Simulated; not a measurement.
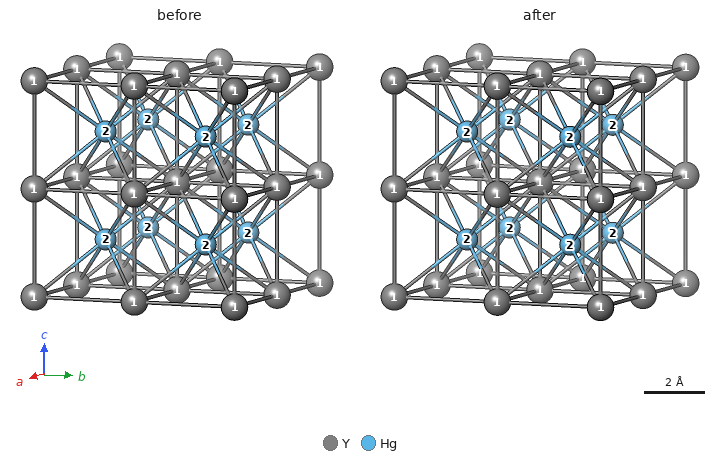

Left: crystalline YHg (built on the CsCl type). Right: the same structure after one change, at the same scale. A ball-and-stick model of the cell of the calculation, repeated 2 × 2 × 2 with one cell outlined, seen slightly off an axis.

Computed with DFT PBEsol, scalar-relativistic, plane waves, PAW. (plane-wave cutoff 420 eV; k-point mesh 8 × 8 × 8; occupations gaussian; smearing width 0.05 eV; no spin polarisation)

Question: What distinguishes the right structure from the left one?

Answer: The cell is strained by +3.0 % along b and none across it (volume +3.0 %), the atoms keeping their fractional coordinates. No relaxation follows.

Question: What does the change do?

Answer: Some distances before and after: Y–Y 3.667 → 3.667 to 3.777 Å, Hg–Y 3.176 → 3.208 Å. The space group (tolerance 0.01 Å) goes from Pm-3m (No. 221) to P4/mmm (No. 123). It costs 5.9 meV per atom. The pressure goes from 0.0 to −2.1 GPa. The principal stresses (compression positive) are −2.6 GPa along b and −1.8 GPa across it. All forces vanish by symmetry. It is metallic before and after.

Timing: of two timed runs behind this (PBEsol single point; inputs of 2 atoms), the shorter needed 1.6 s of wall time and the longer 2.1 s, on 4 threads (processor not recorded). The program was a development build.
